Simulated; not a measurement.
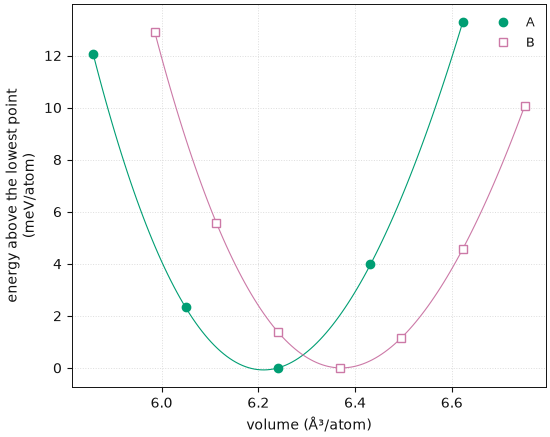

The figure shows the energy above the lowest point against volume, with one curve for each functional, for HO₂ (space group Fm-3m). The labels are replaced by letters. In alphabetical order the cases are: PBE; r2SCAN.

Method: equation of state of a cubic crystal from periodic Kohn-Sham density functional theory without spin, third-order Birch-Murnaghan fit to the free energies; pressure corrected for the finite basis (development build).

structure type fluorite; atoms in cell 3; space group number 225; lattice centring face-centred primitive; occupation method Fermi–Dirac; datasets soft-1 PAW; density tolerance 1e−07 eV; bands 11; density cutoff ratio 4; search for lower states default.

> Which letter stands for which functional?

A: r2SCAN; B: PBE.

Caveats: cubic model structure, not the ambient form.
